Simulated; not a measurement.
System: Al.

```yaml
crystal:
  lattice:
    - [2.72176, 0.00000, 0.00000]
    - [0.00000, 2.72176, 0.00000]
    - [0.00000, 0.00000, 2.72176]
  atoms:
    - { symbol: Al, position: [0.00000, 0.00000, 0.00000] }
```

Space group Pm-3m; a generated structure, not necessarily the stable one.

Method: Kohn-Sham DFT of a periodic cell, PBEsol0, built-in PAW.

### What can the converged valence pseudo-density and electron localisation function tell about the bonding?

Al–Al (2.72 Å): ρ at the midpoint is about 0.22 e/Å³; the ELF peaks at about 0.80 between the atoms.

### Does the calculation give a band gap?

It has no gap at the Fermi level in this calculation.

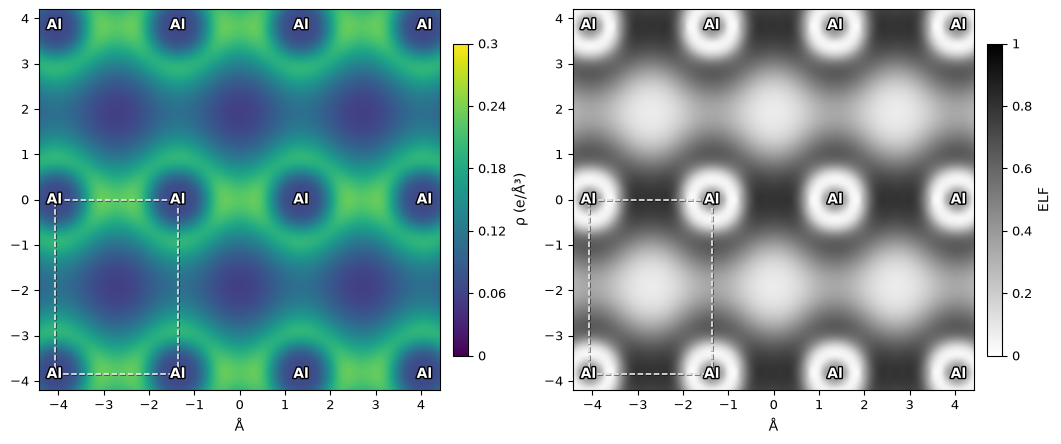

Computed valence pseudo-density and electron localisation function on the (101) plane of the conventional cell, in this order. 

A run of the PBEsol0 single point behind this took 2.2 s (wall time) on 2 threads of Arm Neoverse V2, with a peak memory of 0.37 GiB. The host was shared with other jobs. The program was a development build.
